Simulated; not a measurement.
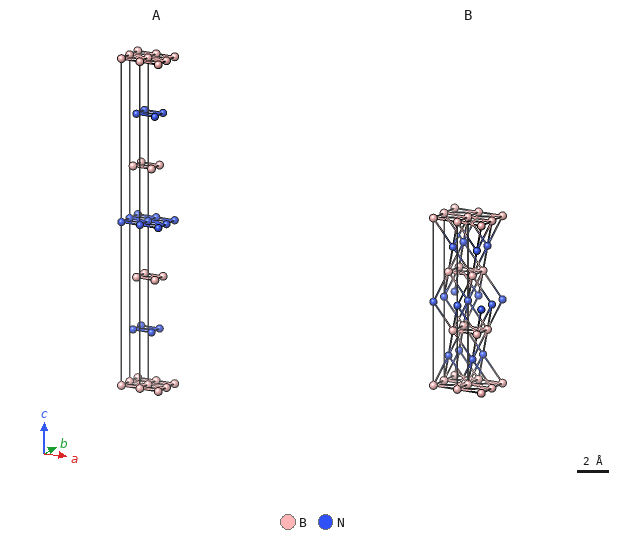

Two geometries of a crystal of BN (built on the CuPt (L1_1)_166 type) (coarse preliminary run), drawn at one scale. One is the start of a relaxation, the other its converged end. Style: ball-and-stick. Shown: the conventional cell (3 times the calculation's cell), repeated 2 × 2 × 1 with one cell outlined, slightly off an axis. Lengths and directions refer to the drawn axes.

Level of theory: DFT PBE, scalar-relativistic, plane waves, PAW. Settings: plane-wave cutoff 420 eV; k-point mesh 12 × 12 × 12; occupations gaussian; smearing width 0.1 eV; no spin polarisation; cell and atoms relaxed; force threshold 0.04 eV/Å; at most 70 steps.

> Which geometry has the lower energy?

Structure A is the relaxed one. Case: CuPt (L1_1) type (R-3m, No. 166). The atoms keep their places relative to the cell (all moves are under 0.005 Å). The volume changes by +15.9 %, with a = b 2.358 → 1.816 Å (−23.0 %), c 11.266 → 22.010 Å (+95.4 %). Among the contacts that change: B–N 2.319 → 3.815 Å, N–N 2.358 → 1.816 Å, B–B 2.358 → 1.816 Å. The space group stays R-3m (No. 166). After 34 accepted moves (41 points after the start) the energy has fallen by 656 meV per atom. All forces vanish by symmetry, so only the cell relaxes. The pressure goes from −31.67 to 0.07 GPa. The line search rejected the trial step at point 11 of the run, counted from 0. The SCF was repeated 6 times at an unchanged geometry on a basis and grid sized afresh for the cell, which shifted the energy by 32.3 meV per atom at most.

Time and hardware: the PBE cell relaxation behind this (2 atoms in its input) took 95 s of wall time on one thread of Arm Neoverse V1, with a peak memory of 0.31 GiB. Command: `dft run input.yaml --threads 1 --pin off --max-ram 2560MiB --backend cpu --events-out ev --progress --plain --runs-dir out`. The host was shared with other jobs. The program was a development build.
